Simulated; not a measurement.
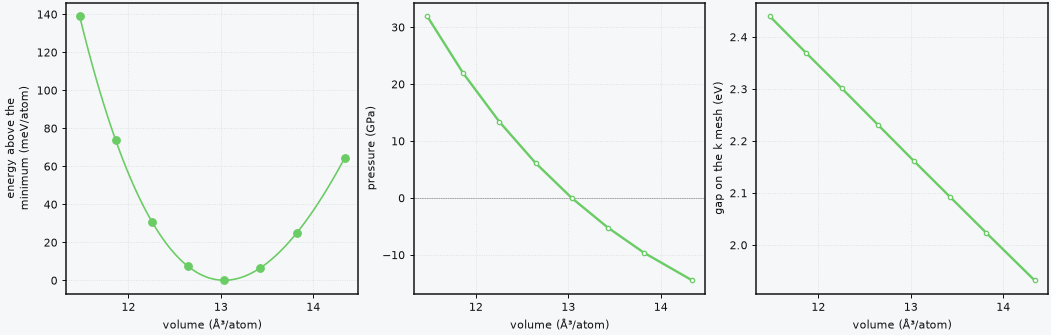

The figure shows the energy above the minimum, pressure and gap on the k mesh against volume for KTaO₃, space group Pm-3m (No. 221) (cell built by us, not taken from a database).

Cell as given: a = 4.024 Å, b = 4.024 Å, c = 4.024 Å, α = 90.00°, β = 90.00°, γ = 90.00°; 5 atoms.

Computed with an electronic-structure code: third-order Birch-Murnaghan fit to density functional energies at scaled volumes of the given relaxed cell, shape and atoms relaxed at each volume (as far as symmetry leaves them free); energies count from the fitted minimum; plane waves with PAW datasets, Γ-centred k mesh. Level: PBE, no spin polarisation.

| setting | value |
| --- | --- |
| wave cutoff | 420 eV |
| k mesh | 8×8×8 |
| occupations | Gaussian |
| smearing width | 0.02 eV |

Give the values behind the plot as a table.

| volume (Å³/atom) | energy above the minimum (meV/atom) | pressure (GPa) | gap on the k mesh (eV) |
| --- | --- | --- | --- |
| 11.472 | 139.0 | 31.94 | 2.440 |
| 11.863 | 73.6 | 21.89 | 2.370 |
| 12.254 | 30.8 | 13.37 | 2.301 |
| 12.645 | 7.3 | 6.14 | 2.231 |
| 13.036 | 0.0 | 0.00 | 2.161 |
| 13.427 | 6.6 | −5.21 | 2.092 |
| 13.818 | 24.8 | −9.63 | 2.023 |
| 14.339 | 64.3 | −14.48 | 1.932 |

Wall times with 5 atoms in the input, where recorded: PBE single point (7 runs), 4.7 to 7.2 s each; PBE cell relaxation, 16 s. They ran on one thread of Intel Xeon at 2.5 GHz (Skylake/Cascade Lake). The times give a sense of scale, and aren't a controlled comparison. The hosts were shared, and the program was a development build.
